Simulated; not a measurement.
Given this structure, the end point of a relaxation (final pressure about 5 GPa) with DFT, PAW plane waves, r2scan; the starting structure was generated, so it need not be a known form of this composition, written in its standard cell:

Space group Fd-3m:1 (No. 227). a = 7.430 Å, b = 7.430 Å, c = 7.430 Å, α = 90.00°, β = 90.00°, γ = 90.00°
```json
{"atom": "Y", "site": "8b", "symmetry": "-43m", "x": "0.5000", "y": "0.0000", "z": "0.0000"}
{"atom": "Rh", "site": "16c", "symmetry": ".-3m", "x": "0.1250", "y": "0.6250", "z": "0.6250"}
```

What does the kinematic electron diffraction pattern along [001] look like at 100 kV (B = 0.5 Å²)?

The spots form a square net with both shortest vectors at d = 2.63 Å, 90.0° apart. They are 2 -2 0 and 2 2 0. The pattern has symmetry 4mm. The lattice centring (F) removes all reflections that break h + k = 2n, h + l = 2n; a glide plane extinguishes reflections such as 2 -4 0, 2 4 0, 4 -2 0; a screw axis and a glide plane both extinguish reflections such as 0 2 0, 2 0 0, 0 6 0.

Strongest reflections with d > 0.80 Å, one of each family (|F|² from tabulated Gaussian fits of the electron scattering factors, times a small damping for the curvature of the Ewald sphere):

```json
{"hkl": "4 4 0", "d (Å)": "1.313", "I (strongest = 100)": "100"}
{"hkl": "2 2 0", "d (Å)": "2.627", "I (strongest = 100)": "43"}
{"hkl": "8 0 0", "d (Å)": "0.929", "I (strongest = 100)": "34"}
{"hkl": "4 0 0", "d (Å)": "1.857", "I (strongest = 100)": "34"}
{"hkl": "6 2 0", "d (Å)": "1.175", "I (strongest = 100)": "7"}
{"hkl": "8 4 0", "d (Å)": "0.831", "I (strongest = 100)": "4"}
```

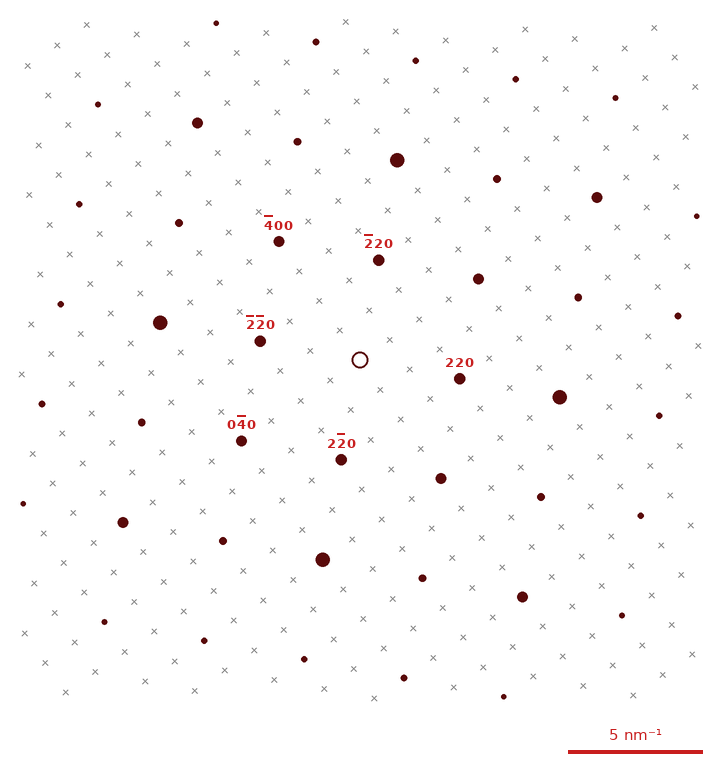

Calculated pattern, seen from the source side with [001] pointing towards the source; crosses mark the places of extinct reflections.

Run time: the run behind this (6 atoms in its input) needed 73 s of wall time on 2 threads of Arm Neoverse V1. Launch command: `dft run input.yaml --threads 2 --pin off --max-ram 3584MiB --backend cpu --events-out ev --progress --plain --runs-dir out`. The host was shared, and the program was a development build.
